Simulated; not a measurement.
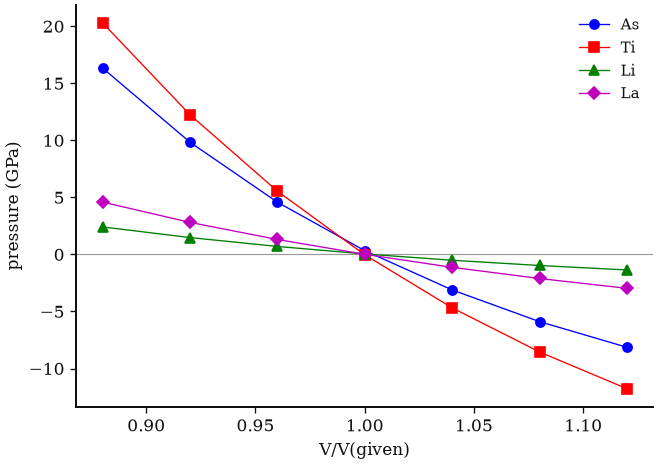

Plotted: pressure against V/V(given), with one curve for each element, for As, La, Li and Ti (all in space group P6/mmm (No. 191)).

How it was computed, with an electronic-structure code: plane-wave DFT, scalar-relativistic PAW made under PBE with cores redone for the functional, no dispersion; the given relaxed cell is scaled uniformly, energy at zero smearing counts from the unscaled cell, pressure at the given Fermi-Dirac smearing is positive in compression. Level: LDA, no spin polarisation.

- wave cutoff: 420 eV
- smearing width: 0.1 eV

Settings that differ: As: k mesh 9×9×13; Ti: k mesh 9×9×13; Li: k mesh 9×9×13; La: k mesh 7×7×10; V(given) differs: As 18.03 Å³/atom, Ti 15.86 Å³/atom, Li 18.97 Å³/atom, La 32.51 Å³/atom.

Order the curves by fitted bulk modulus, smallest first.

Li 15, La 31, As 95, Ti 128 GPa.

For As: what does the pressure do across the range?

It falls from 16.34 GPa at V/V(given) 0.88 to −8.14 GPa at 1.12, and changes sign near 1.00.

The computed values:

As:
```tsv
V/V(given)	pressure (GPa)
0.88	16.34
0.92	9.84
0.96	4.58
1.00	0.33
1.04	-3.11
1.08	-5.89
1.12	-8.14
```

Ti:
```tsv
V/V(given)	pressure (GPa)
0.88	20.30
0.92	12.25
0.96	5.55
1.00	-0.03
1.04	-4.68
1.08	-8.55
1.12	-11.77
```

Li:
```tsv
V/V(given)	pressure (GPa)
0.88	2.41
0.92	1.48
0.96	0.70
1.00	0.04
1.04	-0.51
1.08	-0.97
1.12	-1.36
```

La:
```tsv
V/V(given)	pressure (GPa)
0.88	4.59
0.92	2.81
0.96	1.31
1.00	0.01
1.04	-1.13
1.08	-2.11
1.12	-2.97
```

Timing: 28 timed runs behind this (inputs of 3 atoms) took 0.96 to 5.5 s of wall time each (median 2.9 s), on 2 threads of Arm Neoverse V2 or Intel Xeon Platinum 8488C (Sapphire Rapids), where recorded. Some hosts were shared, and the program was a development build.
